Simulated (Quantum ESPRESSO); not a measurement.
## Run report: ZrAs, projected density-of-states run (part 2 of 2)

ZrAs (2 atoms in the cell); Kohn-Sham DFT of a periodic cell, revPBE, SSSP 1.3 efficiency PBE, no spin polarisation (Quantum ESPRESSO 7.5); cutoff 748.31 eV, 10×10×5 k-mesh, cold smearing of 0.136 eV. The structure was made by a generator; it need not be a known phase.

Geometry of the input (Å; fractional positions):
```
2.9486  0.0000  0.0000
-1.4743  2.5535  0.0000
0.0000  0.0000  5.8101
Zr 0.0000  0.0000  0.3886
As 0.0000  0.0000  0.9861
```

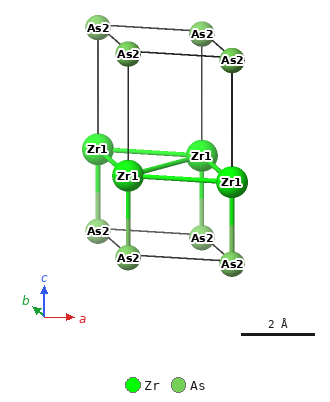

Figure 1. The structure (ball-and-stick view of the cell of the calculation, seen slightly off an axis; atoms are numbered from 1 in the order of the input). An atom can appear more than once, as a periodic image.

## Output, continued
```
   -37.3230 -15.6465 -15.5210 -14.9303  -0.6979   7.3274   9.3778   9.9649
    11.1800  12.6166  12.9517  15.0755  16.0351  17.0235  20.2598

          k = 0.1000 0.4041 0.0000 (  2031 PWs)   bands (ev):

   -37.2533 -15.9070 -15.5676 -15.0562   0.2755   7.5490   9.1337   9.3024
    11.4165  12.1156  12.9345  14.3274  14.9056  16.9852  20.8855

          k = 0.1000 0.4041 0.1015 (  2030 PWs)   bands (ev):

   -37.2533 -15.9069 -15.5683 -15.0561   0.3213   7.4753   8.7968   9.4306
    11.2901  12.0291  12.8496  14.9898  15.5599  16.8843  20.3385

          k = 0.1000 0.4041 0.2030 (  2039 PWs)   bands (ev):

   -37.2533 -15.9068 -15.5695 -15.0561   0.3979   7.4002   8.3048   9.4723
    11.4776  11.9445  12.6544  15.4278  16.6063  17.4654  19.7444

          k = 0.1000 0.5196 0.0000 (  2014 PWs)   bands (ev):

   -37.2097 -16.1379 -15.5199 -15.1325   1.3622   5.8676   8.9654   9.8304
    10.8076  11.6720  14.3380  14.4361  14.9253  18.4949  19.9003

          k = 0.1000 0.5196 0.1015 (  2025 PWs)   bands (ev):

   -37.2097 -16.1379 -15.5205 -15.1325   1.4154   5.8011   8.9306   9.7970
    10.6313  11.5923  14.0681  14.7118  15.8734  17.9540  20.1745

          k = 0.1000 0.5196 0.2030 (  2027 PWs)   bands (ev):

   -37.2097 -16.1378 -15.5215 -15.1325   1.5054   5.7052   8.7774   9.4455
    11.1443  11.4516  13.4035  15.1364  17.3368  17.7018  19.9785

          k = 0.2000 0.3464 0.0000 (  2027 PWs)   bands (ev):

   -37.2608 -15.7898 -15.5758 -15.1302   0.1102   8.2798   9.1171  10.0840
    10.8965  11.5517  12.1727  14.2204  14.4374  17.0962  21.7311

          k = 0.2000 0.3464 0.1015 (  2029 PWs)   bands (ev):

   -37.2608 -15.7897 -15.5765 -15.1301   0.1553   8.1764   8.8506  10.1103
    10.9100  11.4022  12.0709  14.4874  15.5503  16.9775  21.0422

          k = 0.2000 0.3464 0.2030 (  2037 PWs)   bands (ev):

   -37.2608 -15.7896 -15.5778 -15.1301   0.2309   8.0462   8.4037  10.1614
    10.8970  11.1842  12.2807  14.9143  16.5973  17.6245  20.3250

          k = 0.2000 0.4619 0.0000 (  2026 PWs)   bands (ev):

   -37.2098 -15.9753 -15.5201 -15.3183   1.2199   6.8937   9.2879   9.7742
    10.7610  11.3568  12.5858  13.3416  14.9626  19.0636  20.5578

          k = 0.2000 0.4619 0.1015 (  2030 PWs)   bands (ev):

   -37.2098 -15.9753 -15.5207 -15.3183   1.2687   6.8312   9.2935   9.5888
    10.6535  11.2153  12.5215  13.6268  16.0094  18.3169  20.6341

          k = 0.2000 0.4619 0.2030 (  2036 PWs)   bands (ev):

   -37.2098 -15.9752 -15.5218 -15.3182   1.3506   6.7487   9.1021   9.3170
    10.4935  11.5140  12.3419  14.1117  17.2209  17.9915  20.3238

          k = 0.2000 0.5774 0.0000 (  2026 PWs)   bands (ev):

   -37.1902 -16.0402 -15.4987 -15.3949   1.8649   6.0516   9.0096  10.4233
    10.5403  10.8084  13.0596  13.3622  15.2045  19.9579  20.2334

          k = 0.2000 0.5774 0.1015 (  2023 PWs)   bands (ev):

   -37.1902 -16.0401 -15.4993 -15.3949   1.9221   5.9851   9.0107  10.1308
    10.5659  10.7397  13.2211  13.3237  16.1824  18.4427  20.7979

          k = 0.2000 0.5774 0.2030 (  2034 PWs)   bands (ev):

   -37.1902 -16.0401 -15.5002 -15.3948   2.0190   5.8859   9.0132   9.5114
    10.3421  11.4283  12.8073  13.8168  17.4110  17.8008  19.9218

          k = 0.3000 0.5196 0.0000 (  2026 PWs)   bands (ev):

   -37.1828 -15.8938 -15.6081 -15.4907   2.0310   6.7554   7.8729  10.6010
    11.2649  11.2794  12.1571  12.3326  15.2988  20.4336  20.6664

          k = 0.3000 0.5196 0.1015 (  2025 PWs)   bands (ev):

   -37.1828 -15.8938 -15.6081 -15.4912   2.0877   6.6944   7.8245  10.3371
    11.1693  11.2160  12.3192  12.4871  16.2529  18.9440  20.1151

          k = 0.3000 0.5196 0.2030 (  2036 PWs)   bands (ev):

   -37.1828 -15.8937 -15.6080 -15.4921   2.1840   6.6047   7.7503   9.7167
    11.0801  11.5955  12.2729  13.0049  17.6028  17.8552  18.9041

     the Fermi energy is    11.2137 ev

!    total energy              =    -117.26713105 Ry
     estimated scf accuracy    <          2.3E-10 Ry
     smearing contrib. (-TS)   =      -0.00081184 Ry
     internal energy E=F+TS    =    -117.26631921 Ry

     The total energy is F=E-TS. E is the sum of the following terms:
     one-electron contribution =     -37.94240229 Ry
     hartree contribution      =      25.67302755 Ry
     xc contribution           =     -27.17622537 Ry
     ewald contribution        =     -77.82071909 Ry

     convergence has been achieved in  10 iterations

     negative rho (up, down):  6.026E-02 0.000E+00

     Forces acting on atoms (cartesian axes, Ry/au):

     atom    1 type  1   force =     0.00000000    0.00000000    0.19379201
     atom    2 type  2   force =     0.00000000    0.00000000   -0.19379201

     Total force =     0.274063     Total SCF correction =     0.000057

     Computing stress (Cartesian axis) and pressure

     negative rho (up, down):  6.026E-02 0.000E+00
          total   stress  (Ry/bohr**3)                   (kbar)     P=      174.76
   0.00076104  -0.00000000   0.00000000          111.95       -0.00        0.00
  -0.00000000   0.00076104   0.00000000           -0.00      111.95        0.00
   0.00000000   0.00000000   0.00204199            0.00        0.00      300.39

=------------------------------------------------------------------------------=
   JOB DONE.
=------------------------------------------------------------------------------=
```

## File nscf.out
```
This program is part of the open-source Quantum ESPRESSO suite
     for quantum simulation of materials; please cite
         "P. Giannozzi et al., J. Phys.:Condens. Matter 21 395502 (2009);
         "P. Giannozzi et al., J. Phys.:Condens. Matter 29 465901 (2017);
         "P. Giannozzi et al., J. Chem. Phys. 152 154105 (2020);
          URL
     in publications or presentations arising from this work. More details at

     IMPORTANT: XC functional enforced from input :
     Exchange-correlation= REVPBE
                           (   1   4   4   4   0   0   0)
     Any further DFT definition will be discarded
     Please, verify this is what you really want

     Atomic positions and unit cell read from directory:
     ./tmp/pwscf.save/

     Message from routine setup:
     using ibrav=0 with symmetry is DISCOURAGED, use correct ibrav instead
     [opt_tetra]  Optimized tetrahedron method is used.

     G-vector sticks info
     --------------------
     sticks:   dense  smooth     PW     G-vecs:    dense   smooth      PW
     Sum         955     475    151                46075    16257    2783

     Using Slab Decomposition

     bravais-lattice index     =            0
     lattice parameter (alat)  =       5.5720  a.u.
     unit-cell volume          =     295.2071 (a.u.)^3
     number of atoms/cell      =            2
     number of atomic types    =            2
     number of electrons       =        17.00
     number of Kohn-Sham states=           15
     kinetic-energy cutoff     =      55.0000  Ry
     charge density cutoff     =     440.0000  Ry
     Exchange-correlation= REVPBE
                           (   1   4   4   4   0   0   0)

     celldm(1)=   5.571953  celldm(2)=   0.000000  celldm(3)=   0.000000
     celldm(4)=   0.000000  celldm(5)=   0.000000  celldm(6)=   0.000000

     crystal axes: (cart. coord. in units of alat)
               a(1) = (   1.000000   0.000000   0.000000 )
               a(2) = (  -0.500000   0.866025   0.000000 )
               a(3) = (   0.000000   0.000000   1.970487 )

     reciprocal axes: (cart. coord. in units 2 pi/alat)
               b(1) = (  1.000000  0.577350 -0.000000 )
               b(2) = (  0.000000  1.154701  0.000000 )
               b(3) = (  0.000000 -0.000000  0.507489 )

     PseudoPot. # 1 for Zr read from file:
     Zr_pbe_v1.uspp.F.UPF
     Pseudo is Ultrasoft + core correction, Zval = 12.0
     Generated by new atomic code, or converted to UPF format
     Using radial grid of  887 points,  6 beta functions with:
                l(1) =   0
                l(2) =   0
                l(3) =   1
                l(4) =   1
                l(5) =   2
                l(6) =   2
     Q(r) pseudized with  6 coefficients,  rinner =    1.200   1.200   1.200
                                                       1.200   1.200

     PseudoPot. # 2 for As read from file:
     As.pbe-n-rrkjus_psl.0.2.UPF
     Pseudo is Ultrasoft + core correction, Zval =  5.0
     Generated using "atomic" code by A. Dal Corso  v.5.0.99 svn rev. 10869
     Using radial grid of 1209 points,  4 beta functions with:
                l(1) =   0
                l(2) =   0
                l(3) =   1
                l(4) =   1
     Q(r) pseudized with 0 coefficients

     atomic species   valence    mass     pseudopotential
     Zr               12.00    91.22400     Zr( 1.00)
     As                5.00    74.92160     As( 1.00)

     12 Sym. Ops. (no inversion) found

   Cartesian axes

     site n.     atom                  positions (alat units)
         1        Zr     tau(   1) = (   0.0000000   0.0000000   0.7657883  )
         2        As     tau(   2) = (   0.0000000   0.0000000   1.9430673  )

     number of k points=   135 (tetrahedron method)

     Number of k-points >= 100: set verbosity='high' to print them.

     Dense  grid:    46075 G-vectors     FFT dimensions: (  40,  40,  75)

     Smooth grid:    16257 G-vectors     FFT dimensions: (  27,  27,  54)

     The potential is recalculated from file :
     ./tmp/pwscf.save/charge-density

     negative rho (up, down):  6.026E-02 0.000E+00
     Starting wfcs are   17 randomized atomic wfcs

     Band Structure Calculation
     Davidson diagonalization with overlap

     ethr =  5.88E-11,  avg # of iterations = 29.5

     End of band structure calculation

     Number of k-points >= 100: set verbosity='high' to print the bands.

     the Fermi energy is    11.1526 ev
     (compare with:    11.2137 eV, computed in scf)

=------------------------------------------------------------------------------=
   JOB DONE.
=------------------------------------------------------------------------------=
```

## File projwfc.out
```
This program is part of the open-source Quantum ESPRESSO suite
     for quantum simulation of materials; please cite
         "P. Giannozzi et al., J. Phys.:Condens. Matter 21 395502 (2009);
         "P. Giannozzi et al., J. Phys.:Condens. Matter 29 465901 (2017);
         "P. Giannozzi et al., J. Chem. Phys. 152 154105 (2020);
          URL
     in publications or presentations arising from this work. More details at

     ./tmp/pwscf.save/

     IMPORTANT: XC functional enforced from input :
     Exchange-correlation= REVPBE
                           (   1   4   4   4   0   0   0)
     Any further DFT definition will be discarded
     Please, verify this is what you really want

     G-vector sticks info
     --------------------
     sticks:   dense  smooth     PW     G-vecs:    dense   smooth      PW
     Sum         955     475    151                46075    16257    2783

     Using Slab Decomposition

     negative rho (up, down):  6.026E-02 0.000E+00

     Optimized tetrahedron method (read from file)
     [opt_tetra]  Optimized tetrahedron method is used.

     Calling projwave ....

  Problem Sizes
  natomwfc =           17
  nbnd     =           15
  nkstot   =          135
  npwx     =         2077
  nkb      =           26

     Atomic states used for projection
     (read from pseudopotential files):

     state #   1: atom   1 (Zr ), wfc  1 (l=0 m= 1)
     state #   2: atom   1 (Zr ), wfc  2 (l=1 m= 1)
     state #   3: atom   1 (Zr ), wfc  2 (l=1 m= 2)
     state #   4: atom   1 (Zr ), wfc  2 (l=1 m= 3)
     state #   5: atom   1 (Zr ), wfc  3 (l=2 m= 1)
     state #   6: atom   1 (Zr ), wfc  3 (l=2 m= 2)
     state #   7: atom   1 (Zr ), wfc  3 (l=2 m= 3)
     state #   8: atom   1 (Zr ), wfc  3 (l=2 m= 4)
     state #   9: atom   1 (Zr ), wfc  3 (l=2 m= 5)
     state #  10: atom   1 (Zr ), wfc  4 (l=0 m= 1)
     state #  11: atom   1 (Zr ), wfc  5 (l=1 m= 1)
     state #  12: atom   1 (Zr ), wfc  5 (l=1 m= 2)
     state #  13: atom   1 (Zr ), wfc  5 (l=1 m= 3)
     state #  14: atom   2 (As ), wfc  1 (l=0 m= 1)
     state #  15: atom   2 (As ), wfc  2 (l=1 m= 1)
     state #  16: atom   2 (As ), wfc  2 (l=1 m= 2)
     state #  17: atom   2 (As ), wfc  2 (l=1 m= 3)

[... projections at each k point ...]
Lowdin Charges:

     Atom #   1: total charge =  12.2580, s =  2.2829,
     Atom #   1: total charge =  12.2580, p =  6.7836, pz=  2.2911, px=  2.2462, py=  2.2462,
     Atom #   1: total charge =  12.2580, d =  3.1915, dz2=  0.7987, dxz=  0.5127, dyz=  0.5127, dx2-y2=  0.6837, dxy=  0.6837,
     Atom #   2: total charge =   4.6852, s =  1.5792,
     Atom #   2: total charge =   4.6852, p =  3.1059, pz=  1.2967, px=  0.9046, py=  0.9046,
     Atom #   2: total charge =   4.6852, d =  0.0000, dz2=  0.0000, dxz=  0.0000, dyz=  0.0000, dx2-y2=  0.0000, dxy=  0.0000,
     Spilling Parameter:   0.0033

=------------------------------------------------------------------------------=
   JOB DONE.
=------------------------------------------------------------------------------=
```

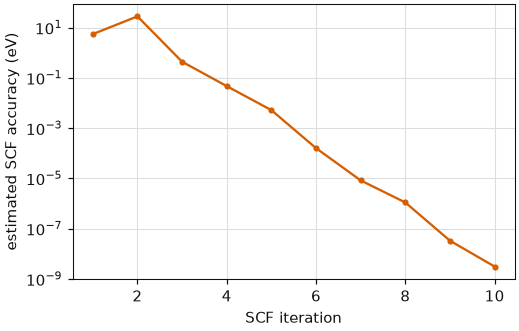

Figure 2. Convergence of the self-consistent field: estimated SCF accuracy against the iteration. The field takes 10 iterations in all.

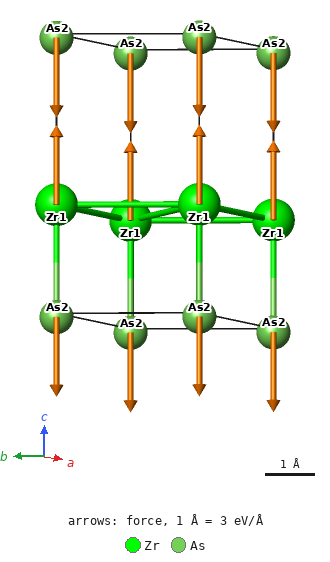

Figure 3. Forces on the atoms as orange arrows (ball-and-stick view of the cell of the calculation, seen at an oblique angle; atoms are numbered from 1 in the order of the input). The largest act on Zr1 (4.98 eV/Å); As2 (4.98 eV/Å). The geometry is not a stationary point of this energy.

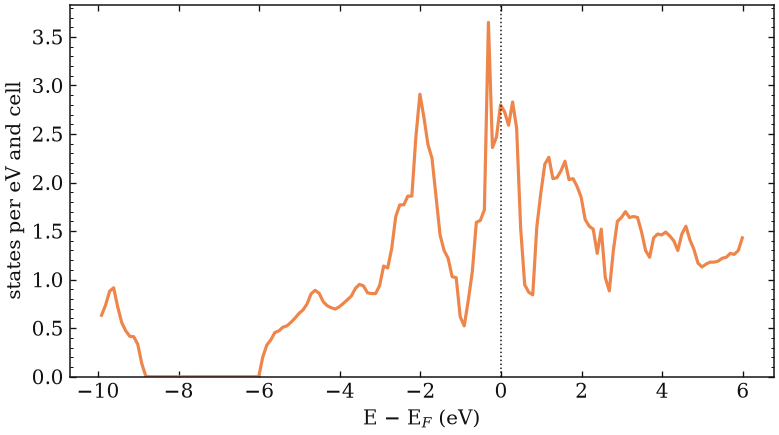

Figure 4. Density of states from the levels on the mesh of the run, whose fine structure reflects that mesh, with energies from the Fermi level of the run. At the top of the window the curve may fall because the computed bands end.

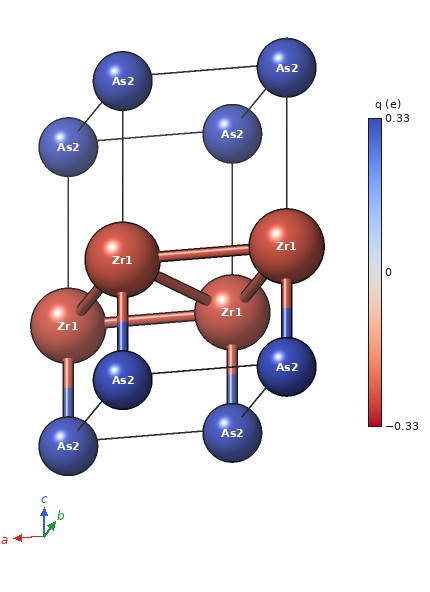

Figure 5. Löwdin charges, as the colour of each atom (ball-and-stick view of the cell of the calculation, seen at an oblique angle; atoms are numbered from 1 in the order of the input). By element: Zr −0.26 and As +0.31 e.

## Results in brief

| quantity | value |
| --- | --- |
| outcome | converged |
| space group (tolerance 0.01 Å) | P6mm (183) |
| electrons treated | 17 |
| free energy | −1595.5006 eV |
| Fermi energy | 11.214 eV |
| gap on the k-point mesh | none (metallic) |
| pressure | 17.48 GPa |
| largest force (length of the vector) | 4.983 eV/Å |
| hardware | 1 thread of Intel Xeon (Sapphire Rapids), 16 GiB of memory available, shared host |
| wall time | 59 s |
| peak memory | 0.23 GiB |

## Notes

Further notes kept with the run: potentials made for another functional. Notes on the run: negative rho. Points of doubt noted for this run: potentials made for another functional.
